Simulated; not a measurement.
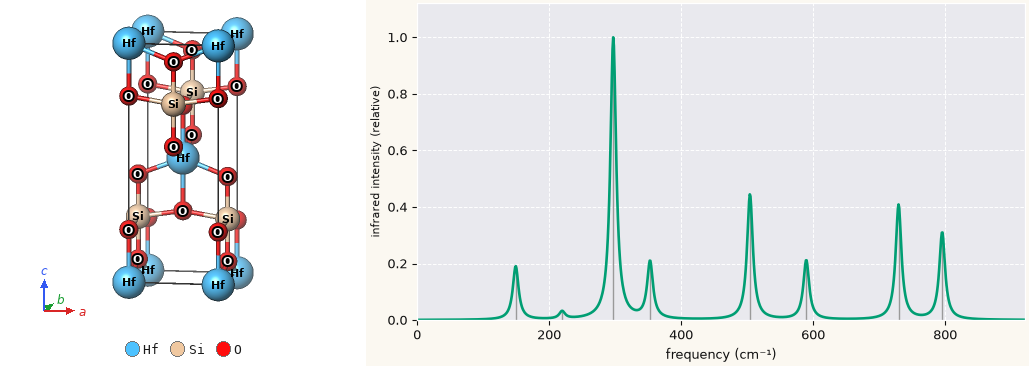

The figure shows the infrared spectrum of the zone-centre phonons for HfSiO₄, space group I-4m2 (No. 119) (cell built by us, not taken from a database). Lines are broadened by Lorentzians of 11 cm⁻¹ full width; the spectrum is scaled to its strongest line. These are zero-field (TO) frequencies; inactive modes don't show. The conventional cell is drawn beside the plot.

The given structure:
```cif
data_structure
_symmetry_space_group_name_H-M 'P 1'
_symmetry_Int_Tables_number 1
_cell_length_a 5.5603
_cell_length_b 5.5603
_cell_length_c 5.5603
_cell_angle_alpha 140.977
_cell_angle_beta 140.977
_cell_angle_gamma 56.373
_cell_volume 67.61
loop_
_atom_site_label
_atom_site_type_symbol
_atom_site_fract_x
_atom_site_fract_y
_atom_site_fract_z
_atom_site_occupancy
Hf1 Hf 0.00000 0.00000 0.00000 1
Si1 Si 0.75000 0.25000 0.50000 1
O1 O 0.92785 0.42785 0.50000 1
O2 O 0.22050 0.22050 0.00000 1
O3 O 0.57215 0.07215 0.50000 1
O4 O 0.77950 0.77950 0.00000 1
```

How it was computed, with an electronic-structure code: perturbation theory at the zone centre of a relaxed insulator, optical modes (intensities summed over a level), dielectric tensors and Born charges, a negative frequency is imaginary, spin-unpolarised plane waves. Level: PBEsol.

```tsv
setting	value
periodic directions	3
potentials	PAW
wave cutoff	420 eV
k mesh	8×8×8
```

> Which are the strongest infrared lines?

The strongest infrared line is at 297.2 cm⁻¹, followed by 504.3 (44 % of it), 729.4 (41 % of it) and 795.5 (31 % of it).

The computed values:

```json
{"frequency (cm⁻¹)": "149.4", "degeneracy": "2", "infrared ((debye/Å)²/amu)": "9.97"}
{"frequency (cm⁻¹)": "219.7", "degeneracy": "2", "infrared ((debye/Å)²/amu)": "1.41"}
{"frequency (cm⁻¹)": "297.2", "degeneracy": "2", "infrared ((debye/Å)²/amu)": "52.5"}
{"frequency (cm⁻¹)": "352.9", "degeneracy": "1", "infrared ((debye/Å)²/amu)": "10.6"}
{"frequency (cm⁻¹)": "504.3", "degeneracy": "2", "infrared ((debye/Å)²/amu)": "23.4"}
{"frequency (cm⁻¹)": "530.0", "degeneracy": "1", "infrared ((debye/Å)²/amu)": "0"}
{"frequency (cm⁻¹)": "589.6", "degeneracy": "1", "infrared ((debye/Å)²/amu)": "11.1"}
{"frequency (cm⁻¹)": "680.3", "degeneracy": "1", "infrared ((debye/Å)²/amu)": "0"}
{"frequency (cm⁻¹)": "729.4", "degeneracy": "1", "infrared ((debye/Å)²/amu)": "21.4"}
{"frequency (cm⁻¹)": "795.5", "degeneracy": "2", "infrared ((debye/Å)²/amu)": "16.3"}
```

The PBEsol phonon run behind this took 5.4 min on 4 threads of Arm Neoverse V2, with a peak memory of 2.5 GiB. The command was `dft run input.yaml --threads 4 --pin off --max-ram 6451MiB --backend cpu --events-out ev --progress --plain --runs-dir out`. The host was shared, and the program was a development build.
